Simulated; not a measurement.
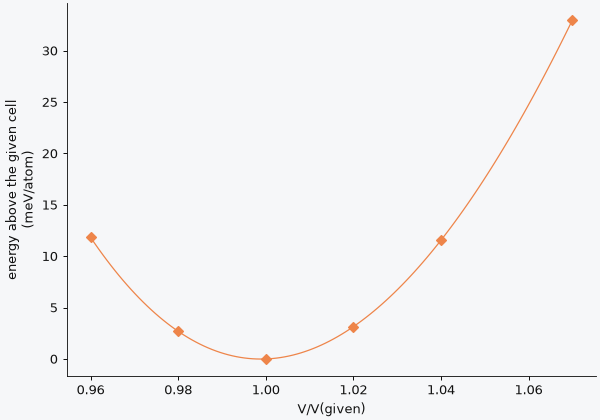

The figure shows the energy above the given cell against V/V(given) for ThAs, space group F-43m (No. 216) (cell built by us, not taken from a database).

Structure:
```cif
data_structure
_symmetry_space_group_name_H-M 'P 1'
_symmetry_Int_Tables_number 1
_cell_length_a 4.6835
_cell_length_b 4.6835
_cell_length_c 4.6835
_cell_angle_alpha 60.000
_cell_angle_beta 60.000
_cell_angle_gamma 60.000
_cell_volume 72.64
loop_
_atom_site_label
_atom_site_type_symbol
_atom_site_fract_x
_atom_site_fract_y
_atom_site_fract_z
_atom_site_occupancy
Th1 Th 0.00000 0.00000 0.00000 1
As1 As 0.25000 0.25000 0.25000 1
```

Computed with an electronic-structure code: plane-wave density functional theory, PAW datasets, Gaussian smearing 0.05 eV: equation of state, the given cell scaled in volume with shape and atoms relaxed at each volume (as far as symmetry leaves them free); third-order Birch-Murnaghan fit. Level: r2SCAN, no spin polarisation.

- PAW set: soft_2
- wave cutoff: 500 eV
- k mesh: 10×10×10

V(given) is 36.32 Å³/atom.

This calculation gives: equilibrium volume 36.28 Å³/atom and bulk modulus 64.5 GPa.

Now As is replaced by Sb on all its sites, which gives ThSb in the same structure. The second calculation uses k mesh 8×8×8. Predict the effect.

The equilibrium volume rises from 36.28 to 44.25 Å³/atom (+22 %) and the bulk modulus falls from 64.5 to 50.4 GPa (−22 %).

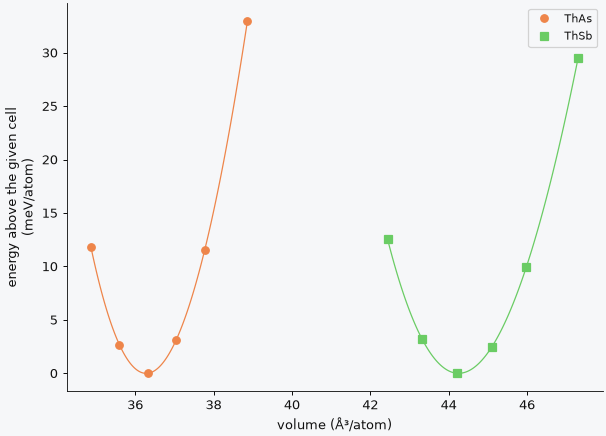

The two results together.

V0 and the bulk modulus come from third-order Birch–Murnaghan fits.

Cost: 11 of the runs behind this (r2SCAN single point; inputs of 2 atoms) took 5 to 83 s of wall time each (median 21 s), on 2 threads of Arm Neoverse V2 (where recorded). Some hosts were shared, so the times are rough. The program was a development build.
